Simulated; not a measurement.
# Single-point calculation, with input and output: WS2

- system: WS2 (3 atoms in the cell)
- method: DFT r2SCAN, scalar-relativistic, plane waves, PAW, spin-polarised

The structure was built on a prototype by a generator; it need not be a known phase. It belongs to a series of runs on one base structure; here: from atoms, default search. Figures and captions count atoms from 1; the log counts them from 0 in places.

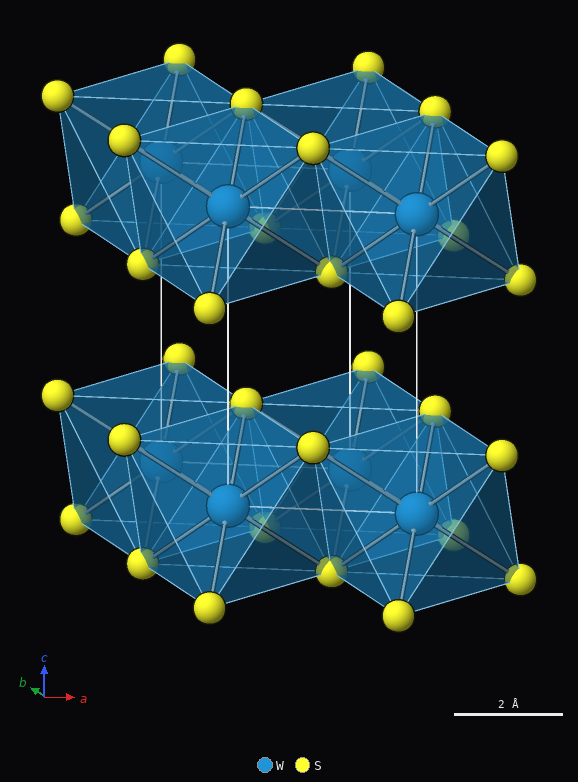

Fig. 1: The structure (polyhedral view of the cell of the calculation, seen slightly off an axis; polyhedra are completed across the faces of the cell).

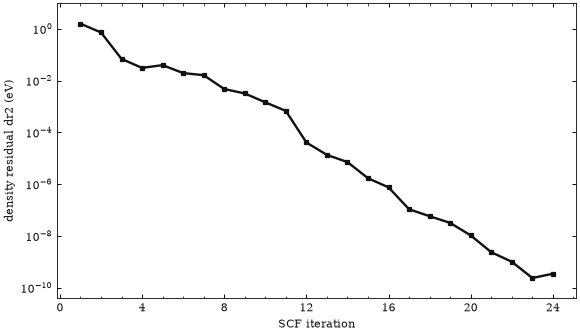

Fig. 2: Convergence of the self-consistent field: density residual dr2 against the SCF iteration. The residual falls almost steadily, with no more than small rises.

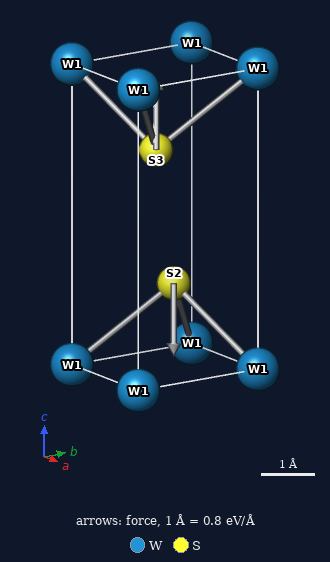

Fig. 3: Forces on the atoms as white arrows (ball-and-stick view of the cell of the calculation, seen slightly off an axis; atoms are numbered from 1 in the order of the input). The largest act on S2, S3 (1.12 eV/Å). The geometry is not a stationary point of this energy.

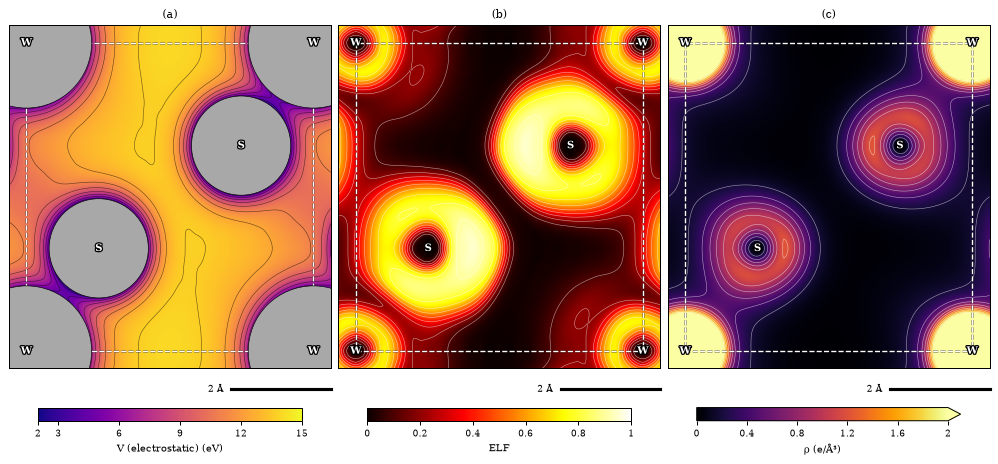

Fig. 4: (a) electrostatic potential energy of an electron; (b) electron localisation function; (c) valence pseudo-density on the (110) plane of the conventional cell. Grey discs, where drawn, cover atomic cores. Atoms in the plane: W and S. W–S (2.53 Å): the density is about 0.5 e/Å³ at the midpoint; the ELF is about 0.45 at the midpoint. Away from the nuclei the density in this plane falls to 0.01 e/Å³ at its lowest. The strong features right at W lie inside the PAW spheres (semicore, d or f shells) and say nothing about bonding. Outside the cores the potential energy rises away from the atoms and is highest about 2.5 Å from the nearest atoms; outside the discs it spans about 11 eV, and its zero is arbitrary. The plotted fields are those of the smooth pseudo-waves, so they aren't physical inside the PAW spheres.

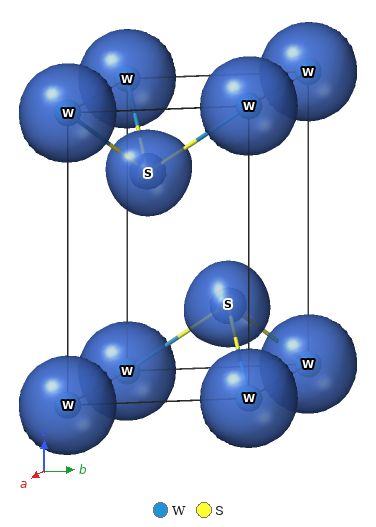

Fig. 5: Isosurface of the valence charge density (pseudo) at 0.8 e/Å³ (blue), seen slightly off an axis. Sticks mark near contacts. The outline is the cell set on symmetry axes. At this value the density breaks into separate islands; it holds about 50 % of the electrons treated as valence (semicore included). It is pinched off along the W–S (2.53 Å) contacts. On the grid the lowest density along these lines, outside the cores, is 0.49 e/Å³ (W–S, 2.53 Å).

These pictures come from the run below.

Input file:
```yaml
crystal:
  lattice:
    - [3.57820255, 0.0, 0.0]
    - [-1.78910127, 3.09881431, 0.0]
    - [0.0, 0.0, 5.77238336]
  atoms:
    - { symbol: W, position: [0.0, 0.0, 0.0], spin: 2.0 }
    - { symbol: S, position: [0.3333333333, 0.6666666667, 0.252] }
    - { symbol: S, position: [0.6666666667, 0.3333333333, 0.748] }
basis:
  ecutwfc: 500
  ecutrho_ratio: 4
kpoints:
  mp_grid: { grid: [6, 6, 4] }
hamiltonian:
  xc: r2scan
scf:
  occupations: { method: gaussian, width: 0.05 }
output:
  forces: true
  stress: true
  eigenvalues: true
  populations: true
  hubbard: { sites: [{ site: 0, l: d }] }
  write_density: true
  write_potential: true
  elf: true
  volumetric_format: npy
magnetization:
  spin_polarized: true
```

Run as:
```bash
dft run input.yaml --threads 4 --pin off --max-ram 6144MiB --backend cpu --events-out ev --progress --plain --runs-dir out
```

What the program printed:
```
Engine: dft, aarch64-unknown-linux-gnu
Pseudopotentials: kind: paw
Pseudopotential: W, paw, valence charge 14, recommended cutoff 500 eV (meta_gga), W.paw
Pseudopotential: S, paw, valence charge 6, recommended cutoff 500 eV (meta_gga), S.paw
Functional definition: r2SCAN
  parameter k0 = 0.174
  parameter k1 = 0.065
  parameter a1 = 4.9479
  exchange = r2scan_x(k0 = k0, k1 = k1, a1 = a1)
  correlation = r2scan_c
Crystal: 3 atoms, lattice volume = 64.005 Å³
Basis set: ecut = 500 eV, 1653 PW (Γ), exchange–correlation on 108×108×180 points (64 copies of the dense FFT grid, shifted against one another)
Bands: 18, of which v1, the nominal top of the filled ones, is band 13 counted from 1 (12 counted from 0)
Symmetry: 12 space group operations
Space group: P-3m1 (ITA 164), of the structure as read, at distance tolerance 4.0e-5 Å
Magnetic group: BNS 164.85 (UNI 1315), of the structure as read, at distance tolerance 4.0e-5 Å
k-points: 24 of 144
Non-local potential: W, projectors of the file, l = 0: 3, l = 1: 2, l = 2: 2, l = 3: 1
Non-local potential: S, projectors of the file, l = 0: 2, l = 1: 2, l = 2: 2
PAW form: soft (Blöchl's): semilocal exchange-correlation on the pseudo side does not see the compensation charge
PAW frozen core: W, regenerated for the run's functional (the file was generated under x = pbe(κ = 0.804, μ = 0.2195149727645171), c = pbe(β = 0.06672455060314922))
PAW frozen core: S, regenerated for the run's functional (the file was generated under x = pbe(κ = 0.804, μ = 0.2195149727645171), c = pbe(β = 0.06672455060314922))
PAW one-centre angular grid: W, 590 points (default); XC on 160 Gauss nodes
PAW one-centre angular grid: S, 302 points (default); XC on 160 Gauss nodes
Initial density: superposition of atomic densities (chi_scale 0.1, normalization cell)
Starting moments: Σ|m| = 2 μB on 1 of 3 sites
Initial wavefunctions: pseudopotential atomic-orbital guess
Functional: x = r2scan, c = r2scan; τ floored in thin density (d = 2e-4 eV/Å³)
SCF iter   1: F=—  HF=-12209.843287 eV  |F-HF|=—  |Δ(HF+E_count)|=         —  Δρ=2.62e-2 (↑2.62e-2 ↓2.10e-2)  dr2=1.58e0  dr2_τ=2.27e-2  dr2_m=6.47e-2  M=1.500 μB ∫|m|=1.632 μB  β_m=1.00  ethr=3.10e-3  ⟨swp⟩=5.9  Hψ=4825  notcnv=0
Mixer restart at iter 1: flushing history
preconditioner: auto → Kerker (q_TF=auto, 2.348 Å⁻¹)  [metal: Δε(μ)=0.018 eV  Ē_g=9.110 eV  σ=0.050 eV  W_gap=0.20  n_scr=22 (ndim 8)  ℏωp=19.7 eV  f_vac=0.003  D(μ)=3.74/eV (n_scr^D=34)]
spin=Collinear: Kerker preconditioning applied to the charge; magnetization (m = ρ↑ − ρ↓) channel mixes plain (no charge-response kernel on spin).
SCF iter   2: F=—  HF=-12209.898035 eV  |F-HF|=—  |Δ(HF+E_count)|=   5.47e-2  Δρ=1.60e-2 (↑1.60e-2 ↓1.52e-2)  dr2=7.24e-1  dr2_τ=4.93e-3  dr2_m=3.36e-3  M=1.500 μB ∫|m|=1.616 μB  β_m=0.39  ethr=3.10e-3  ⟨swp⟩=2.5  Hψ=1712  notcnv=0  defer=22  κ⁻¹=1.0e0(r=1)
SCF iter   3: F=—  HF=-12209.751193 eV  |F-HF|=—  |Δ(HF+E_count)|=   1.47e-1  Δρ=9.65e-3 (↑9.65e-3 ↓9.38e-3)  dr2=6.89e-2  dr2_τ=1.22e-3  dr2_m=2.87e-2  M=1.500 μB ∫|m|=1.597 μB  β_m=1.00  ethr=2.78e-3  ⟨swp⟩=2.9  Hψ=1596  notcnv=0  defer=22  κ⁻¹=4.5e-2(r=2)
SCF iter   4: F=—  HF=-12209.831512 eV  |F-HF|=—  |Δ(HF+E_count)|=         —  Δρ=4.60e-3 (↑4.33e-3 ↓4.60e-3)  dr2=3.09e-2  dr2_τ=5.21e-4  dr2_m=1.96e-3  M=1.418 μB ∫|m|=1.488 μB  β_m=1.00  ethr=2.65e-4  ⟨swp⟩=3.0  Hψ=1950  notcnv=0  defer=22
Mixer restart at iter 4: flushing history
SCF iter   5: F=—  HF=-12210.123185 eV  |F-HF|=—  |Δ(HF+E_count)|=         —  Δρ=2.00e-2 (↑2.00e-2 ↓1.77e-2)  dr2=3.96e-2  dr2_τ=2.78e-2  dr2_m=1.96e-1  M=0.474 μB ∫|m|=0.558 μB  β_m=1.00  ethr=1.19e-4  ⟨swp⟩=1.4  Hψ=899  notcnv=0  defer=22
Mixer restart at iter 5: flushing history
SCF iter   6: F=—  HF=-12209.958438 eV  |F-HF|=—  |Δ(HF+E_count)|=   1.65e-1  Δρ=4.01e-3 (↑3.05e-3 ↓4.01e-3)  dr2=1.95e-2  dr2_τ=5.91e-4  dr2_m=5.22e-3  M=0.371 μB ∫|m|=0.409 μB  β_m=1.00  ethr=1.92e-4  ⟨swp⟩=3.0  Hψ=1825  notcnv=0  defer=22
SCF iter   7: F=—  HF=-12209.988836 eV  |F-HF|=—  |Δ(HF+E_count)|=   3.04e-2  Δρ=5.70e-3 (↑4.88e-3 ↓5.70e-3)  dr2=1.62e-2  dr2_τ=1.76e-3  dr2_m=1.38e-2  M=0.108 μB ∫|m|=0.177 μB  β_m=0.81  ethr=7.51e-5  ⟨swp⟩=2.9  Hψ=1992  notcnv=0  defer=36
SCF iter   8: F=—  HF=-12210.013219 eV  |F-HF|=—  |Δ(HF+E_count)|=   2.44e-2  Δρ=3.40e-3 (↑3.40e-3 ↓3.23e-3)  dr2=4.73e-3  dr2_τ=2.53e-3  dr2_m=5.20e-3  M=0.036 μB ∫|m|=0.086 μB  β_m=0.37  ethr=6.21e-5  ⟨swp⟩=2.2  Hψ=1676  notcnv=0  defer=36
Mixer restart at iter 8: flushing history
SCF iter   9: F=—  HF=-12210.000259 eV  |F-HF|=—  |Δ(HF+E_count)|=   1.30e-2  Δρ=2.26e-3 (↑2.26e-3 ↓1.94e-3)  dr2=3.19e-3  dr2_τ=1.88e-5  dr2_m=1.77e-3  M=0.043 μB ∫|m|=0.093 μB  β_m=0.77  ethr=1.82e-5  ⟨swp⟩=1.1  Hψ=1003  notcnv=0  defer=35  κ⁻¹=1.0e0(r=1)
SCF iter  10: F=—  HF=-12209.990591 eV  |F-HF|=—  |Δ(HF+E_count)|=   9.67e-3  Δρ=1.03e-3 (↑1.03e-3 ↓6.62e-4)  dr2=1.45e-3  dr2_τ=6.14e-6  dr2_m=4.25e-5  M=0.053 μB ∫|m|=0.105 μB  β_m=0.30  ethr=1.23e-5  ⟨swp⟩=1.8  Hψ=1139  notcnv=0  defer=35  κ⁻¹=2.5e-1(r=2)
SCF iter  11: F=—  HF=-12209.989037 eV  |F-HF|=—  |Δ(HF+E_count)|=   1.55e-3  Δρ=7.44e-4 (↑7.44e-4 ↓6.56e-4)  dr2=6.73e-4  dr2_τ=3.04e-6  dr2_m=1.06e-4  M=0.055 μB ∫|m|=0.111 μB  β_m=1.00  ethr=5.59e-6  ⟨swp⟩=1.0  Hψ=864  notcnv=0  defer=35  κ⁻¹=9.2e-3(r=3)
SCF iter  12: F=—  HF=-12209.989613 eV  |F-HF|=—  |Δ(HF+E_count)|=   5.76e-4  Δρ=1.95e-4 (↑1.47e-4 ↓1.95e-4)  dr2=4.07e-5  dr2_τ=1.80e-6  dr2_m=1.00e-5  M=0.058 μB ∫|m|=0.119 μB  β_m=1.00  ethr=2.59e-6  ⟨swp⟩=2.8  Hψ=1512  notcnv=0  defer=35  κ⁻¹=6.8e-4(r=4)
SCF iter  13: F=—  HF=-12209.989530 eV  |F-HF|=—  |Δ(HF+E_count)|=   8.30e-5  Δρ=8.76e-5 (↑8.76e-5 ↓8.08e-5)  dr2=1.35e-5  dr2_τ=2.31e-7  dr2_m=5.37e-7  M=0.058 μB ∫|m|=0.119 μB  β_m=1.00  ethr=1.56e-7  ⟨swp⟩=2.0  Hψ=1394  notcnv=0  defer=35  κ⁻¹=4.4e-4(r=5)
SCF iter  14: F=—  HF=-12209.989464 eV  |F-HF|=—  |Δ(HF+E_count)|=   6.54e-5  Δρ=6.80e-5 (↑5.70e-5 ↓6.80e-5)  dr2=7.14e-6  dr2_τ=1.09e-7  dr2_m=6.12e-7  M=0.057 μB ∫|m|=0.118 μB  β_m=1.00  ethr=5.18e-8  ⟨swp⟩=1.5  Hψ=1157  notcnv=0  defer=35  κ⁻¹=1.4e-4(r=6)
SCF iter  15: F=—  HF=-12209.989459 eV  |F-HF|=—  |Δ(HF+E_count)|=   4.85e-6  Δρ=5.18e-5 (↑4.13e-5 ↓5.18e-5)  dr2=1.69e-6  dr2_τ=1.21e-7  dr2_m=1.11e-6  M=0.057 μB ∫|m|=0.118 μB  β_m=1.00  ethr=2.74e-8  ⟨swp⟩=2.0  Hψ=1478  notcnv=0  defer=35  κ⁻¹=2.3e-5(r=7)
SCF iter  16: F=—  HF=-12209.989461 eV  |F-HF|=—  |Δ(HF+E_count)|=   1.95e-6  Δρ=3.51e-5 (↑2.93e-5 ↓3.51e-5)  dr2=7.53e-7  dr2_τ=4.82e-8  dr2_m=5.23e-7  M=0.057 μB ∫|m|=0.119 μB  β_m=1.00  ethr=6.50e-9  ⟨swp⟩=2.0  Hψ=1490  notcnv=0  defer=36  κ⁻¹=1.3e-5(r=8)
SCF iter  17: F=—  HF=-12209.989458 eV  |F-HF|=—  |Δ(HF+E_count)|=   3.63e-6  Δρ=1.04e-5 (↑8.01e-6 ↓1.04e-5)  dr2=1.07e-7  dr2_τ=3.20e-9  dr2_m=2.95e-8  M=0.058 μB ∫|m|=0.122 μB  β_m=1.00  ethr=2.90e-9  ⟨swp⟩=2.9  Hψ=1669  notcnv=0  defer=36  κ⁻¹=4.5e-6(r=8)
SCF iter  18: F=—  HF=-12209.989457 eV  |F-HF|=—  |Δ(HF+E_count)|=   4.18e-7  Δρ=9.85e-6 (↑8.86e-6 ↓9.85e-6)  dr2=5.79e-8  dr2_τ=2.59e-9  dr2_m=3.96e-8  M=0.058 μB ∫|m|=0.121 μB  β_m=1.00  ethr=4.11e-10  ⟨swp⟩=2.0  Hψ=1460  notcnv=0  defer=36  κ⁻¹=1.0e-5(r=8)
SCF iter  19: F=—  HF=-12209.989458 eV  |F-HF|=—  |Δ(HF+E_count)|=   5.40e-7  Δρ=7.29e-6 (↑7.29e-6 ↓6.00e-6)  dr2=3.19e-8  dr2_τ=1.10e-9  dr2_m=1.90e-8  M=0.058 μB ∫|m|=0.120 μB  β_m=1.00  ethr=2.23e-10  ⟨swp⟩=3.0  Hψ=1906  notcnv=0  defer=36  κ⁻¹=6.2e-6(r=8)
SCF iter  20: F=—  HF=-12209.989458 eV  |F-HF|=—  |Δ(HF+E_count)|=   2.86e-7  Δρ=3.28e-6 (↑3.04e-6 ↓3.28e-6)  dr2=1.05e-8  dr2_τ=2.52e-10  dr2_m=1.24e-9  M=0.057 μB ∫|m|=0.119 μB  β_m=1.00  ethr=1.23e-10  ⟨swp⟩=3.0  Hψ=1975  notcnv=0  defer=36  κ⁻¹=2.6e-5(r=8)
SCF iter  21: F=—  HF=-12209.989458 eV  |F-HF|=—  |Δ(HF+E_count)|=   2.23e-7  Δρ=1.54e-6 (↑1.34e-6 ↓1.54e-6)  dr2=2.35e-9  dr2_τ=5.32e-11  dr2_m=5.21e-10  M=0.057 μB ∫|m|=0.120 μB  β_m=1.00  ethr=4.02e-11  ⟨swp⟩=2.0  Hψ=1501  notcnv=0  defer=36  κ⁻¹=3.3e-5(r=8)
SCF iter  22: F=—  HF=-12209.989458 eV  |F-HF|=—  |Δ(HF+E_count)|=   1.57e-8  Δρ=1.10e-6 (↑1.08e-6 ↓1.10e-6)  dr2=1.01e-9  dr2_τ=3.21e-11  dr2_m=5.08e-10  M=0.057 μB ∫|m|=0.120 μB  β_m=1.00  ethr=9.04e-12  ⟨swp⟩=3.3  Hψ=1871  notcnv=0  defer=36  κ⁻¹=2.1e-5(r=8)
SCF iter  23: F=—  HF=-12209.989458 eV  |F-HF|=—  |Δ(HF+E_count)|=   1.97e-9  Δρ=4.10e-7 (↑4.04e-7 ↓4.10e-7)  dr2=2.37e-10  dr2_τ=6.12e-12  dr2_m=4.83e-11  M=0.058 μB ∫|m|=0.120 μB  β_m=1.00  ethr=3.89e-12  ⟨swp⟩=3.0  Hψ=1955  notcnv=0  defer=36  κ⁻¹=4.3e-5(r=8)
SCF iter  24: F=-12209.989458 eV  HF=-12209.989458 eV  |F-HF|=1.42e-10  |Δ(HF+E_count)|=  2.91e-10  Δρ=3.69e-7 (↑3.55e-7 ↓3.69e-7)  dr2=3.48e-10  dr2_τ=6.35e-12  dr2_m=1.84e-11  M=0.058 μB ∫|m|=0.120 μB  ethr=1.00e-12  ⟨swp⟩=9.8  Hψ=5179  notcnv=0
SCF 1 converged in 24 iterations: F = -12209.989458 eV  dr2 = 3.48e-10
  greatest PAW one-centre occupation: 0.999 electrons in one spin orbital (limit 2), on the W atom at site 0 (counted from 0), in its partial waves of l = 0
at 1 of the mixer's solves, the last at iteration 7, it left a direction of its history that read negative out of its fit and stepped the other way along it
this state was not tested for a lower state beside it, because the mixer in use, unlike msr1, does not test its closes by its own steps (another_mixer; see scf.mixing.algorithm and scf.lower_state_search)
SCF converged after 24 iterations
Magnetization: 0.0575 μB (13.0288 up, 12.9712 down)
Absolute magnetization: 0.1242 μB (∫|ρ↑−ρ↓|, with the PAW one-centre terms)
Spin contamination: 0.0064 ħ² per cell (⟨S²⟩ above its minimum at these occupations)
Per-site moments (μB) at R_I (Å): [(0.04681408015580759, 1.0422319882643254), (-0.0047372291229695745, 1.0422319882643254), (-0.0047372291229696205, 1.0422319882643254)]
Free energy (F): -12209.989458 eV
Harris-Foulkes:  -12209.989458 eV  (|F-HF|=1.42e-10)
Internal energy: -12209.989046 eV  (E = F + TS)
E sigma→0 (E₀):  -12209.989252 eV
Entropy (-TS):   -0.000412 eV (-0.137 meV/atom)
Fermi energy:    8.879199 eV
--- Per-component energies (eV) ---
  E_band       = -272.202960
  E_kinetic    = 653.691923
  E_local      = -1677.786024  (includes V_loc(G=0)·N_el)
  E_nonlocal   = 58.008581
  E_hartree    = 628.527877
  E_xc         = -427.776441
  E_vxc        = -442.108346  (∫ρ·V_xc dr)
  E_paw        = -9811.664125  (= ΣΔE_a)
  E_vpaw       = -143.032895  (= ΣTr[D̂ρ^β])
  E_aug_tail   = -0.000046  (compensation charges beyond the density's cutoff)
  E_vtau       = 21.968703  (kinetic-family band-sum trace: ∫τ·v_τ [+ j·A + Jᵃ·Aᵃ] dr)
  E_ewald      = -1632.183307
  E_core_change = -0.807482  (= ΣΔE_core)
  E_smearing   = -0.000412  (= −TS)
  E_closure    = 0.000000  (closes the sum)
  Σ components = -12209.989458   (vs F -12209.989458, Δ=0.00e0)
--- Forces (eV/Å), atoms counted from 1 ---
  atom   1  W     -0.00000000    -0.00000000     0.00000000
  atom   2  S     -0.00000000     0.00000000    -1.12401895
  atom   3  S      0.00000000    -0.00000000     1.12401895
  max |Σ_I F_I| component: 1.85e-17 eV/Å
--- Stress (GPa, compression-positive) ---
      -19.519144      -0.000000       0.000000
       -0.000000     -19.519144       0.000000
       -0.000000       0.000000      -7.454596
  P = ⅓ Tr σ = -15.4976 GPa (-154.976 kbar)
--- Band table (eV; the first three rows and the last of 48) ---
  k-point 0 ↑: bands = ["-68.2011", "-31.7618", "-31.7618", "-31.5721", "-6.2662", "-4.4056", "2.3639", "4.2323", "4.2323", "7.6424", "7.6424", "7.8070", "8.1036", "8.1036", "8.7996", "12.0410", "12.0410", "13.8539"]
  k-point 1 ↑: bands = ["-68.2011", "-31.7618", "-31.7618", "-31.5721", "-6.1404", "-4.6372", "2.8794", "4.2509", "4.2509", "6.7205", "7.5549", "7.5549", "8.0909", "8.0909", "9.1516", "12.2452", "12.2452", "14.2693"]
  k-point 2 ↑: bands = ["-68.2011", "-31.7618", "-31.7618", "-31.5721", "-5.9706", "-4.9057", "3.6425", "4.2699", "4.2699", "5.6422", "7.4720", "7.4720", "8.0768", "8.0768", "9.2819", "12.4599", "12.4599", "14.5755"]
  k-point 23 ↓: bands = ["-68.1653", "-31.8162", "-31.8162", "-31.4386", "-4.5348", "-4.5348", "3.4895", "3.4942", "3.4942", "5.1238", "5.3888", "5.3888", "9.1092", "9.5032", "9.5032", "12.6506", "12.6506", "16.1996"]
--- Löwdin populations: 3 sites ---
  site symbol       q [e]    m [muB]
     0      W     13.2780     0.0707
     1      S      6.2600    -0.0073
     2      S      6.2600    -0.0073
  spilling = 0.007774 (of n_electrons = 26.000000)
--- Occupation matrices: 1 shell (Löwdin-built; ε = 2.00e-2, provisional) ---
  W0 d_5D: site group D3d (-3m)
  W0 d_5D up     Tr n = 2.3647  λ = 0.411 0.411 0.497 0.497 0.549  [2× x2-y2 0.46 (Eg 0.61) Eg(1.00) | 2× xz 0.46 (T2g 0.61) Eg(1.00) | z2 1.00 (T2g 1.00) A1g(1.00)]
  W0 d_5D dn     Tr n = 2.2964  λ = 0.415 0.415 0.435 0.516 0.516  [2× x2-y2 0.42 (Eg 0.72) Eg(1.00) | z2 1.00 (T2g 1.00) A1g(1.00) | 2× xz 0.42 (T2g 0.72) Eg(1.00)]
  Tr n, λ and their labels are of the run-group-symmetrised matrices; stabiliser: 12 of 24 elements of G0×{1,Θ} (closed), max defect 1.7e-15 at τ = 4.2e-3
```

Key numbers:

- outcome: converged
- space group (tolerance 0.01 Å): P-3m1 (164)
- electrons treated: 26
- free energy: −12209.9895 eV
- Fermi energy: 8.879 eV
- gap on the k-point mesh: none (metallic)
- net moment of the cell: 0.06 μB
- integrated absolute moment: 0.12 μB
- pressure: −15.50 GPa
- largest force (length of the vector): 1.124 eV/Å
- hardware: 4 threads of Arm Neoverse N1, 16 GiB of memory available, shared host
- wall time: 12 s (CPU time 45 s)
- peak memory: 0.53 GiB

Notes:

Warnings of the run: no lower state was ruled out. Spin–orbit coupling is left out, which matters for W.
